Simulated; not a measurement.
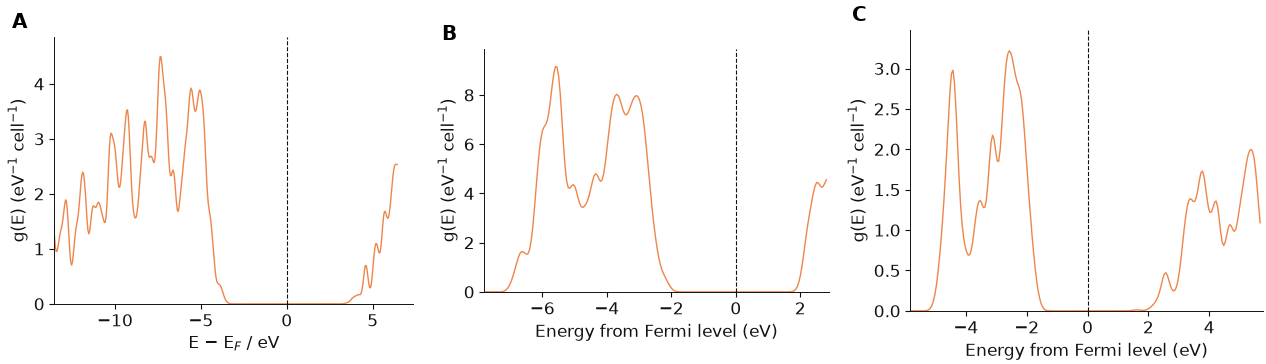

Three computed total densities of states (energies from the Fermi level, put mid-gap where there is a gap; curves built from the levels of the k mesh are broadened by Gaussians of 0.3 to 0.4 eV).

Q: Match each plot to its system.
1. ZrO₂, space group P4_2/mnm, 6 atoms in the cell, rutile type, epitaxial (xy) strain +1.0%; r2SCAN, the program
2. SiO₂, space group P4_2/mnm, 6 atoms in the cell, rutile type, epitaxial (xy) strain −4.0%; r2SCAN, the program
3. MgSe, space group I-4m2, 2 atoms in the cell, zincblende type, uniaxial (z) strain −1.0%; r2SCAN+SOC, the program

A: A is 2 (SiO₂: gap 7.0 eV, 6 atoms in the cell); B is 1 (ZrO₂: gap 4.1 eV, 6 atoms in the cell); C is 3 (MgSe: gap 3.2 eV, 2 atoms in the cell).

Timing: 3 timed runs behind this (inputs of 2 to 6 atoms) took 2.9 to 13 s of wall time each, on 2 threads of AMD EPYC 7R13 (Zen 3), plus one NVIDIA H100 GPU for one of the runs. The hosts were shared, and the program was a development build.
